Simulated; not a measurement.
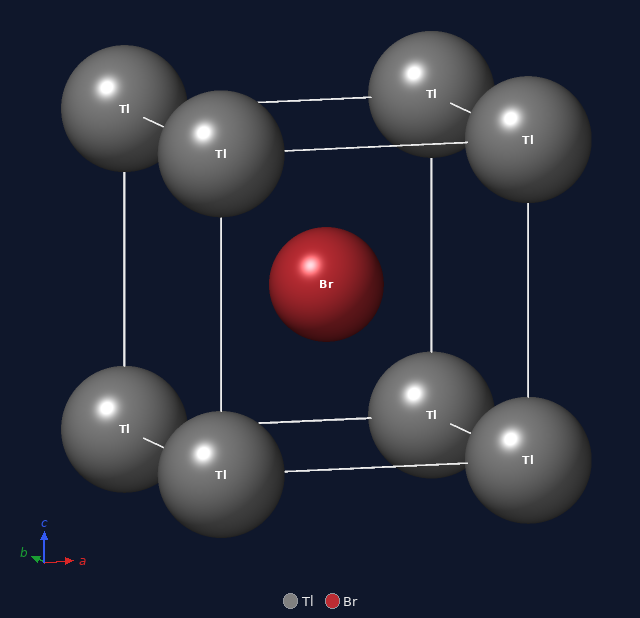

Spheres-only model, viewed slightly off an axis. The edges of the unit cell are marked.

TlBr, a = 3.981 Å, b = 3.981 Å, c = 4.009 Å, α = 90.00°, β = 90.00°, γ = 90.00°. Strictly the space group is P4/mmm (No. 123, within 0.01 Å). It is a distorted form of a primitive cubic structure, space group Pm-3m (No. 221) within 0.25 Å: caesium chloride (CsCl, B2) type. The structure was taken from a structure type filled with these elements by a generator (whether the compound takes this form wasn't checked). The cell was then strained or its atoms displaced on purpose. The program was used for an electronic-structure calculation on it.

This one geometry was computed with an electronic-structure code (DFT, plane waves, PAW) at three levels of theory: r2SCAN, PBE and HSE06. It was relaxed with r2SCAN and then strained.

How does the band gap change with the level of theory?

PBE: a gap of 1.85 eV, indirect; r2SCAN: a gap of 2.29 eV, indirect; HSE06: a gap of 2.54 eV, indirect.

Collect the results in a table.

| level | cutoff (eV) | k-mesh of the run's cell | gap (eV) | pressure (GPa) |
| --- | --- | --- | --- | --- |
| r2SCAN | 500 | 6×6×6 | 2.29 | 0.1 |
| PBE | 420 | 6×6×6 | 1.85 | 1.0 |
| HSE06 | 420 | 4×4×4 | 2.54 | 0.8 |

Gaps are taken on the k-mesh or band path of each run.

Wall time of the runs with 2 atoms in the input: PBE single point, 3.9 s; r2SCAN single point, 6.5 s; HSE06 single point, 57 s. They ran on 4 threads (processor not recorded). Launch command: `dft run input.yaml --threads 4 --pin off --max-ram 3686MiB --backend cpu --events-out ev --progress --plain --runs-dir out`. Each time covers all that its run computed. The program was a development build.
